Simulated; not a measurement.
# Geometry relaxation, with input and output: B48N48H (charge +1) (part 3 of 3)

The same run, continued: B48N48H (defect cell, 97 atoms in the cell, total charge +1); DFT, PBEsol, PAW, plane waves; cutoff 420 eV, 1×1×1 k-mesh, Fermi–Dirac smearing of 0.01 eV.

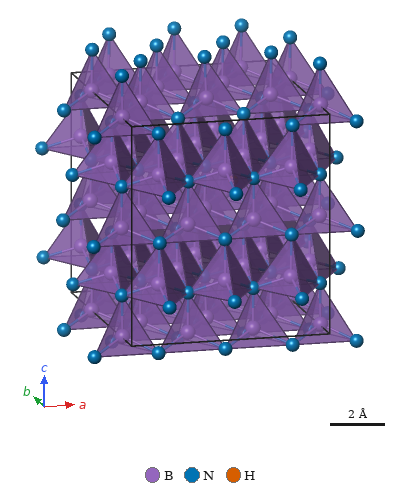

The structure as given in the input (polyhedral view of the cell of the calculation, seen slightly off an axis; polyhedra are completed across the faces of the cell).

## Output, continued
```
  k-point 0: bands = ["-8.9665", "-8.3308", "-8.0792", "-7.9431", "-7.5161", "-7.3124", "-7.2010", "-7.0074", "-6.7332", "-6.5976", ... 79 levels left out ..., "4.2140", "4.3292", "4.3723", "4.4390", "4.4669", "4.5139", "4.6065", "4.7037", "4.8653", "5.0387", "5.1626", "5.2423", "5.3178", "5.5022", "5.5625", "5.6226", "5.7149", "5.7586", "5.8644", "5.9177", "5.9845", "6.0178", "6.0409", "6.0725", "6.1649", "6.2361", "6.2767", "6.3069", "6.3480",
      "6.4040", "6.4473", "6.4767", "6.5121", "6.5718", "6.6076", "6.7045", "6.7791", "6.8061", "7.0082", "7.0488", "7.1079", "7.1413", "7.1622", "7.1773", "7.2369", "7.2512", "7.2825", "7.3161", "7.3381", "7.3724", "7.4098", "7.4538", "7.4900", "7.5465", "7.5659", "7.5974", "7.6339", "7.6823", "7.8491", "7.8915", "8.0749", "8.1045", "8.1455", "8.1963", "8.2292", "8.2586", "8.2938", "8.3472", "8.3551",
      "8.3869", "8.4043", "8.4323", "8.4389", "8.4873", "8.4974", "8.5873", "8.6038", "8.6433", "8.6737", "8.6880", "8.7275", "8.7561", "8.8144", "8.8772", "8.9195", "9.0002", "9.0382", "9.2457", "9.2902", "9.2974", "9.3434", "9.3697", "9.4778", "9.6796", "9.8840", "9.9229", "10.0941", "10.1492", "10.2119", "10.3047", "10.3471", "10.7320", "11.0570", "15.3847", "17.2424", "17.3810", "17.8869", "18.0932", "18.1507",
      "18.2885", "18.3808", "18.4662", "18.5270", "18.5676", "18.6121", "18.7624", "18.8005", "18.8199", "18.8572", "18.9428", "19.0131", "19.0584", "19.1350", "19.1839", "19.2170", "19.2429", "19.2969", "19.3404", "19.4208", "19.4915", "19.5992", "19.6478", "19.6687", "19.7403", "19.8913", "20.0755", "20.1341", "20.1590", "20.2478", "20.3059", "20.3460", "20.4056", "20.4916", "20.5444", "20.5952", "20.6165", "20.7055", "20.7620", "20.8058",
      "20.9061", "21.0706", "21.1022", "21.1640", "21.2582", "21.3727", "21.4715", "21.5528", "21.6086", "21.6173", "21.6384", "21.6999", "21.7319", "21.7981", "21.8447", "21.8954", "21.9058", "21.9392", "21.9718", "21.9912", "22.0255", "22.0575", "22.0972", "22.1138", "22.1986", "22.2672", "22.3025", "22.3374", "22.4150", "22.4385", "22.4671", "22.5130", "22.5514", "22.6088", "22.6302", "22.6691", "22.7446", "22.8318", "22.8673", "22.9287",
      "22.9750", "23.0282", "23.0472", "23.0901", "23.1363", "23.1860", "23.2434", "23.2660", "23.3243", "23.4092", "23.4604"]
--- Relaxed structure (14 steps of the walk, 13 accepted, 0 SCFs on fresh bases) ---
  F+E_penalty+E_count = -25647.80478894 eV   max|allowed force component| = 1.336e-2 eV/Å
  atoms:
    - { symbol: B, position: [-0.0016537725230969798, 0.1668566740341218, -0.0006419046393516924] }
    - { symbol: B, position: [0.9989458581401701, 0.1655362804345423, 0.4984492395744564] }
    - { symbol: B, position: [0.3315462937284345, 0.16739186644385617, -0.00014970595150480843] }
    - { symbol: B, position: [0.33143745407401026, 0.16646784248453025, 0.4992149882018225] }
    - { symbol: B, position: [0.16555746955938627, 0.41745208356291197, -0.000153894593675087] }
    - { symbol: B, position: [0.165099924268959, 0.41656770123162284, 0.49873592714625686] }
    - { symbol: B, position: [0.0019559224884505206, 0.669319656163369, 0.003215317251036217] }
    - { symbol: B, position: [0.9982850988803129, 0.6665905223114588, 0.49860980697839374] }
    - { symbol: B, position: [0.6648420090303806, 0.16622566603904984, -0.00024403932403616372] }
    - { symbol: B, position: [0.6638087010677091, 0.16459208006542167, 0.4980758477945893] }
    - { symbol: B, position: [0.49801643681837227, 0.41692027580260577, -0.0004167886187721968] }
    - { symbol: B, position: [0.4981720859511205, 0.41602506319132737, 0.49834319686892187] }
    - { symbol: B, position: [0.33203226333700897, 0.6676192868572279, 1.000902392451245] }
    - { symbol: B, position: [0.33195867699702963, 0.6665806831458733, 0.5000856116511672] }
    - { symbol: B, position: [0.16595809289262592, 0.9181911425992516, 0.0007335485872839849] }
    - { symbol: B, position: [0.165474447099155, 0.9166050425542199, 0.49957305361215015] }
    - { symbol: B, position: [0.8317146065218003, 0.4162364417535234, 0.9978428969956595] }
    - { symbol: B, position: [0.8323073760946933, 0.4094384684316334, 0.490058783226335] }
    - { symbol: B, position: [0.662781113531061, 0.6692182933853437, 1.0025281242625237] }
    - { symbol: B, position: [0.6657951831058745, 0.6672290985289181, 0.49760740261212494] }
    - { symbol: B, position: [0.49758705823151517, 0.9179322083611213, 1.000789699020308] }
    - { symbol: B, position: [0.4978071834748349, 0.916325535342161, 0.49946274538493196] }
    - { symbol: B, position: [0.8320162258565491, 0.9181249475980213, 1.0009443653430659] }
    - { symbol: B, position: [0.8320090058490955, 0.9168932920025578, 0.49937812496381684] }
    - { symbol: B, position: [0.16519049132004118, 0.08350962990225465, 0.24938789209683207] }
    - { symbol: B, position: [0.1655399446716347, 0.08411425971202402, 0.7499025809028081] }
    - { symbol: B, position: [-0.0007026388813520133, 0.3327979626877748, 0.2471115142005951] }
    - { symbol: B, position: [0.0013102280546365445, 0.33227181383580573, 0.7500649677443068] }
    - { symbol: B, position: [0.49785960105998506, 0.08330847785604371, 0.24932434214986396] }
    - { symbol: B, position: [0.49606018967570664, 0.08209938809850233, 0.7499750120600246] }
    - { symbol: B, position: [0.3316029315988068, 0.33329696416563503, 0.24910932041581157] }
    - { symbol: B, position: [0.3310606346481176, 0.33321262434954796, 0.7496889351644036] }
    - { symbol: B, position: [0.16549587305439187, 0.5833959061196837, 0.25017778778379224] }
    - { symbol: B, position: [0.16677328428332314, 0.5834410713340162, 0.751542114084425] }
    - { symbol: B, position: [-0.0013594788260937207, 0.834137077362575, 0.2503036982633438] }
    - { symbol: B, position: [1.001026950613039, 0.8389170952172785, 0.7513070347559411] }
    - { symbol: B, position: [0.8316753752357978, 0.0835793937218878, 0.24916324674893414] }
    - { symbol: B, position: [0.8314725322170461, 0.0835570063337422, 0.749851572065263] }
    - { symbol: B, position: [0.6638930910206232, 0.3325422886384036, 0.24710359031937368] }
    - { symbol: B, position: [0.6593354487585491, 0.32382662048243543, 0.7494605503893107] }
    - { symbol: B, position: [0.49828889397332293, 0.5833315346513704, 0.2498934863375906] }
    - { symbol: B, position: [0.4973585158456457, 0.5830121659372077, 0.7520086475648373] }
    - { symbol: B, position: [0.331740128102207, 0.8335172881287041, 0.25022905541237467] }
    - { symbol: B, position: [0.33172544994073017, 0.833304543613722, 0.7508258549558474] }
    - { symbol: B, position: [0.8318639324296846, 0.5832564154385591, 0.2489525309737652] }
    - { symbol: B, position: [0.8377021727389173, 0.6210423837368745, 0.7667233235789215] }
    - { symbol: B, position: [0.6650064321979123, 0.8341601970542292, 0.2500086921943433] }
    - { symbol: B, position: [0.6636536098454501, 0.8391416387064639, 0.7516240198514672] }
    - { symbol: N, position: [-0.0015644905373518219, 0.1666696118608689, 0.18579624907905612] }
    - { symbol: N, position: [-0.001450522052119006, 0.16677317499345481, 0.6864433771916325] }
    - { symbol: N, position: [0.3316200676673725, 0.16698156192744784, 0.1866846092448415] }
    - { symbol: N, position: [0.3311874476198376, 0.16710702834088642, 0.6866125941035874] }
    - { symbol: N, position: [0.16526861921356192, 0.41703250494697064, 0.18625607852597167] }
    - { symbol: N, position: [0.16402676225579854, 0.41753160916149634, 0.686577198181295] }
    - { symbol: N, position: [-0.0009545017378616935, 0.667254545066052, 0.18812967720380488] }
    - { symbol: N, position: [1.0004170555006293, 0.6694237640121278, 0.6881825949945546] }
    - { symbol: N, position: [0.6648282271207548, 0.16633537351976038, 0.1859111192042278] }
    - { symbol: N, position: [0.6620629192253092, 0.162205317326021, 0.6862131206230808] }
    - { symbol: N, position: [0.4981977767277225, 0.41689076543902354, 0.18609491367702052] }
    - { symbol: N, position: [0.49898497569256894, 0.4160634971471777, 0.6865410219148117] }
    - { symbol: N, position: [0.33196654529754593, 0.6668288070388046, 0.18762576580020757] }
    - { symbol: N, position: [0.33248727651941884, 0.66637775231044, 0.687758450514282] }
    - { symbol: N, position: [0.16534551805075456, 0.9170119598464288, 0.18741183719545423] }
    - { symbol: N, position: [0.16612345296613792, 0.917629835955801, 0.6871916582723657] }
    - { symbol: N, position: [0.8315907522308962, 0.41704331539078765, 0.18466987293945428] }
    - { symbol: N, position: [0.8276942665186585, 0.3976775066792356, 0.6769713154919316] }
    - { symbol: N, position: [0.6649815107381889, 0.6672169625810782, 0.1877548037243494] }
    - { symbol: N, position: [0.6663528848976535, 0.6695619931108298, 0.6885605250116866] }
    - { symbol: N, position: [0.49824571356864167, 0.9168471230399996, 0.18735728253255096] }
    - { symbol: N, position: [0.4972126980831117, 0.9163081789504908, 0.6871628803029074] }
    - { symbol: N, position: [0.8318801585876775, 0.9169915170431022, 0.1872800434689436] }
    - { symbol: N, position: [0.8322637655186316, 0.9178127384829231, 0.6874513036999857] }
    - { symbol: N, position: [0.16505756350268413, 0.08282004590497032, 0.4366293902409054] }
    - { symbol: N, position: [0.16512204469194816, 0.0843429983020253, 0.9367974478613433] }
    - { symbol: N, position: [-0.0002697485651512792, 0.3315835779198329, 0.43363016133701576] }
    - { symbol: N, position: [-0.001915265082224163, 0.33467147763824256, 0.9355636032854512] }
    - { symbol: N, position: [0.49764933299500214, 0.08249334361552757, 0.43640347941953467] }
    - { symbol: N, position: [0.4976664028692273, 0.08380585118412236, 0.936920563341597] }
    - { symbol: N, position: [0.33154083938807793, 0.33338027416821936, 0.4365206092005901] }
    - { symbol: N, position: [0.33151835309001243, 0.334130533159539, 0.9364278042724821] }
    - { symbol: N, position: [0.16493050045575586, 0.5832683663058223, 0.43774369418076964] }
    - { symbol: N, position: [0.16551421111348252, 0.5842640814915487, 0.9377627079797164] }
    - { symbol: N, position: [0.9982019168591466, 0.8330188197914007, 0.43747745379109537] }
    - { symbol: N, position: [0.9993689255323346, 0.8352647747965345, 0.9380593141137678] }
    - { symbol: N, position: [0.8315975424484395, 0.08287742431937092, 0.43650060833791066] }
    - { symbol: N, position: [0.8316319145565956, 0.08392903392098149, 0.9366473972384468] }
    - { symbol: N, position: [0.663628893080141, 0.33119703472701617, 0.4333694104378396] }
    - { symbol: N, position: [0.6649304318286955, 0.3332880846984114, 0.9353561024689685] }
    - { symbol: N, position: [0.49894142597575053, 0.5832357030036005, 0.4377415610892905] }
    - { symbol: N, position: [0.49882882446945387, 0.5839763067116107, 0.9376171000877309] }
    - { symbol: N, position: [0.33165587468292257, 0.8328264904080753, 0.43746290056807147] }
    - { symbol: N, position: [0.3317758360106167, 0.8338817773349909, 0.9376127678282056] }
    - { symbol: N, position: [0.8319949102746174, 0.5812000509302834, 0.437738565774307] }
    - { symbol: N, position: [0.8326978848830393, 0.5884977662953916, 0.9388738480189386] }
    - { symbol: N, position: [0.6653631428804051, 0.8331738505085402, 0.4372990298593303] }
    - { symbol: N, position: [0.6645090106139621, 0.8352001013105568, 0.937940084871594] }
    - { symbol: H, position: [0.7630570437179514, 0.5008528879727628, 0.6787945926841713] }
--- Löwdin populations: 97 sites ---
  site symbol       q [e]
     0      B      2.6871
     1      B      2.6897
     2      B      2.6892
     3      B      2.6886
     4      B      2.6884
     5      B      2.6884
     6      B      2.6853
     7      B      2.6885
     8      B      2.6880
     9      B      2.6883
    10      B      2.6887
    11      B      2.6951
    12      B      2.6871
    13      B      2.6897
    14      B      2.6884
    15      B      2.6882
    16      B      2.6815
    17      B      2.6929
    18      B      2.6855
    19      B      2.6982
    20      B      2.6886
    21      B      2.6879
    22      B      2.6900
    23      B      2.6907
    24      B      2.6880
    25      B      2.6890
    26      B      2.6885
    27      B      2.6906
    28      B      2.6880
    29      B      2.6909
    30      B      2.6879
    31      B      2.6854
    32      B      2.6870
    33      B      2.6862
    34      B      2.6877
    35      B      2.6857
    36      B      2.6880
    37      B      2.6897
    38      B      2.6892
    39      B      2.6936
    40      B      2.6867
    41      B      2.6952
    42      B      2.6885
    43      B      2.6896
    44      B      2.6847
    45      B      2.6189
    46      B      2.6874
    47      B      2.6856
    48      N      5.2696
    49      N      5.2690
    50      N      5.2696
    51      N      5.2693
    52      N      5.2694
    53      N      5.2695
    54      N      5.2680
    55      N      5.2645
    56      N      5.2695
    57      N      5.2657
    58      N      5.2696
    59      N      5.2797
    60      N      5.2694
    61      N      5.2693
    62      N      5.2695
    63      N      5.2658
    64      N      5.2733
    65      N      5.2935
    66      N      5.2685
    67      N      5.2786
    68      N      5.2693
    69      N      5.2648
    70      N      5.2692
    71      N      5.2709
    72      N      5.2685
    73      N      5.2700
    74      N      5.2682
    75      N      5.2704
    76      N      5.2681
    77      N      5.2705
    78      N      5.2691
    79      N      5.2704
    80      N      5.2687
    81      N      5.2693
    82      N      5.2697
    83      N      5.2729
    84      N      5.2693
    85      N      5.2701
    86      N      5.2704
    87      N      5.2727
    88      N      5.2698
    89      N      5.2694
    90      N      5.2689
    91      N      5.2703
    92      N      5.2788
    93      N      5.2695
    94      N      5.2689
    95      N      5.2728
    96      H      0.6717
  spilling = 0.003541 (of n_electrons = 384.000000)
```

## Results in brief

| quantity | value |
| --- | --- |
| outcome | converged |
| electrons treated | 384 |
| free energy | −25647.8048 eV |
| Fermi energy | 13.221 eV |
| largest force (length of the vector) at the end | 0.013 eV/Å |
| hardware | 8 threads of Arm Neoverse-V1, 18 GiB of memory available, shared host |
| wall time | 1.8 min (CPU time 13 min) |
| peak memory | 1.2 GiB |

## Remarks

The k-point mesh may be coarse for a cell of this size, so the results may not be converged.
